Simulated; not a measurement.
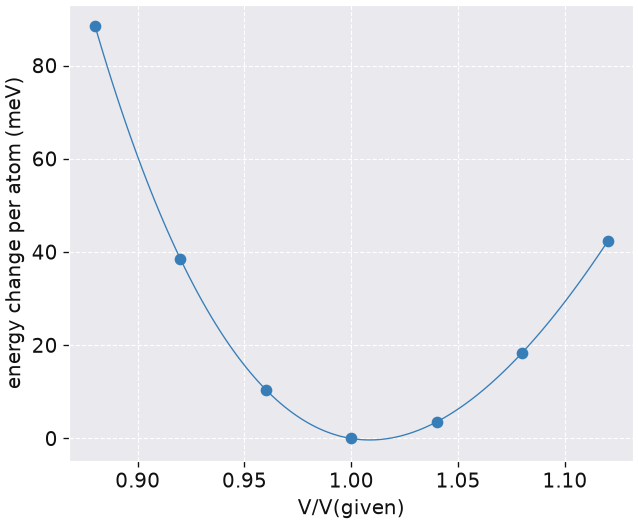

The plot gives the computed energy change per atom against V/V(given).

Method: plane-wave DFT, scalar-relativistic PAW made under PBE with cores redone for the functional, no dispersion; the given relaxed cell is scaled uniformly, energy at zero smearing counts from the unscaled cell, pressure at the given Fermi-Dirac smearing is positive in compression. Level: r2SCAN, no spin polarisation.

**For which of these solids was it computed?**
A. Ca, Fd-3m (No. 227), 81.1 Å³/atom
B. Sn, P6/mmm (No. 191), 27.1 Å³/atom
C. Re, P6/mmm (No. 191), 14.9 Å³/atom

B, Sn: energy change per atom from 0.00 meV to 88.55 meV, V0 27.35 Å³/atom, B0 49.7 GPa. The others give: Re, energy change per atom from 0 meV to 310 meV, V0 14.93 Å³/atom, B0 370 GPa; Ca, energy change per atom from 0.00 meV to 22.61 meV, V0 82.13 Å³/atom, B0 4.46 GPa.

Cost: 21 timed runs behind this (r2SCAN equation of state; inputs of 2 to 3 atoms) took 8.2 to 33 s of wall time each (median 21 s), on one thread of Intel Xeon Platinum 8259CL (Skylake/Cascade Lake). The hosts were shared with other jobs. The program was a development build.
